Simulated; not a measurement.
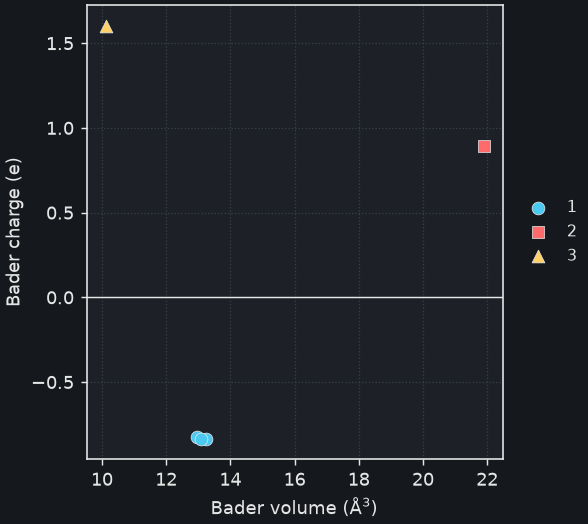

Bader charges of the atoms (positive: electrons lost), against the volumes of their basins.

System: RbVF₃, space group P1 (No. 1), 5 atoms in the cell; a = 4.21 Å, b = 4.08 Å, c = 4.15 Å, α = 91.59°, β = 89.65°, γ = 90.62°.

Method: DFT with r2SCAN, PAW plane waves, Ueff = 1.71 eV on V d, spin-polarised, 4×5×4 k mesh, 500 eV cutoff.

Which number is which element?

Answer. 1 is F; 2 is Rb; 3 is V. The Bader charges are V +1.60 e, Rb +0.89 e and F −0.83 e.

The atoms aren't at rest in this cell (largest force 4.2 eV/Å), so the relaxed material can differ. The cell is at 10 GPa in this functional.

Cost: the run behind this (5 atoms in its input) took 1.8 min of wall time on one thread (processor not recorded). The program was a development build.
